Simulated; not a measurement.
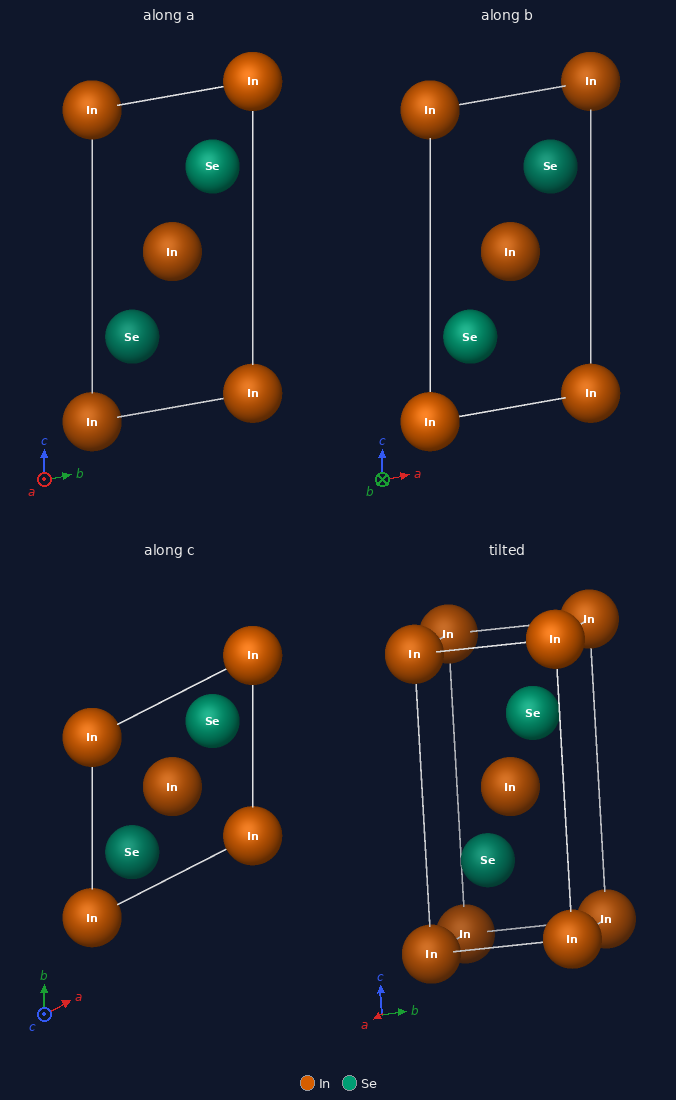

Spheres-only representation of a periodic structure, projected along the a axis, along the b axis, along the c axis and slightly off an axis. The parallelepiped is the unit cell.

Lattice parameters: a = 4.1960 Å, b = 4.1960 Å, c = 7.2583 Å, α = 73.199°, β = 73.199°, γ = 60.000°.

> Write down what is shown as a CIF in P1 with every atom of the cell.

```cif
data_structure
_symmetry_space_group_name_H-M 'P 1'
_symmetry_Int_Tables_number 1
_cell_length_a 4.1960
_cell_length_b 4.1960
_cell_length_c 7.2583
_cell_angle_alpha 73.199
_cell_angle_beta 73.199
_cell_angle_gamma 60.000
_cell_volume 104.33
loop_
_atom_site_label
_atom_site_type_symbol
_atom_site_fract_x
_atom_site_fract_y
_atom_site_fract_z
_atom_site_occupancy
In1 In 0.0000 0.0000 0.0000 1
In2 In 0.5000 0.5000 0.5000 1
Se1 Se 0.7500 0.7500 0.7500 1
Se2 Se 0.2500 0.2500 0.2500 1
```

Origin of the cell: a structure type filled with these elements by a generator (whether the compound takes this form wasn't checked). It is drawn as it came out of a relaxation with DFT PBE, scalar-relativistic, plane waves, PAW.

Cost: the PBE cell relaxation behind this (4 atoms in its input) took 3.3 min of wall time on one thread of AMD EPYC 9R14 (Zen 4), with a peak memory of 0.84 GiB. Launch command: `dft run input.yaml --threads 1 --pin off --max-ram 2048MiB --backend cpu --events-out ev --progress --plain --runs-dir out`. The host was shared with other jobs. The program was a development build.
